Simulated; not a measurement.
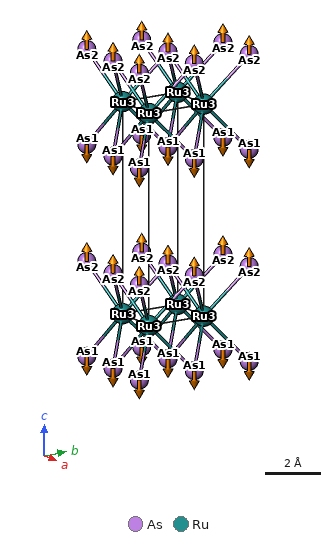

A relaxation of a crystal of As2Ru (built on the Te2Mo-187 type type). The starting structure is drawn; orange arrows show the displacements (the part carried along by the change of the cell is left out), 10 times their true length.

The picture is a ball-and-stick view of the cell of the calculation, seen slightly off an axis.

Computed with DFT, r2SCAN+rVV10, plane waves, PAW.

Input
```yaml
crystal:
  lattice:
    - [3.0526795135, 3.9e-09, 0.0]
    - [-1.5263397601, 2.6436980064, 0.0]
    - [0.0, 0.0, 7.9032350957]
  atoms:
    - { symbol: As, position: [0.3333333333, 0.6666666667, 0.7767359005] }
    - { symbol: As, position: [0.3333333333, 0.6666666667, 0.2232640995] }
    - { symbol: Ru, position: [0.0, 0.0, 0.0] }
kpoints:
  mp_grid: { grid: [12, 12, 4] }
hamiltonian:
  xc: r2scan
  dispersion: rvv10
scf:
  occupations: { method: fermi_dirac, width: 0.03 }
relax:
  f_tol: 0.01
  cell: {}
  max_steps: 120
output:
  write_density: true
  write_potential: true
  elf: true
  volumetric_format: npy
```

Run as
```bash
dft run input.yaml --threads 2 --pin off --max-ram 2211MiB --backend cpu --events-out ev --progress --plain --runs-dir out
```

> Atoms of which element are displaced furthest, and by how much?

Arsenic: up to 0.073 Å, against 0.000 Å for ruthenium.

> What did the optimiser do to the structure, and how much energy did it gain?

The largest moves relative to the cell, 0.073 Å, are those of As1 and As2. As1 goes along −c. Ru stays in place. The drawn cell changes as follows: a = b 3.053 → 3.088 Å (+1.2 %), c 7.903 → 7.497 Å (−5.1 %); the volume changes by −2.9 %. The space group stays P-6m2 (No. 187). The energy falls by 7.1 meV per atom in 5 accepted moves (7 points after the start). The largest force component goes from 0.012 to 0.0003 eV/Å. The pressure goes from 1.00 to 0.00 GPa. The line search rejected the trial step at point 3 of the run, counted from 0. The SCF was repeated once at an unchanged geometry on a basis and grid sized afresh for the cell, which shifted the energy by 0.2 meV per atom at most.

The r2SCAN+rVV10 relaxation behind this (3 atoms in its input) took 1.9 min of wall time on 2 threads of Arm Neoverse V2, with a peak memory of 0.58 GiB. The host was shared, and the program was a development build.
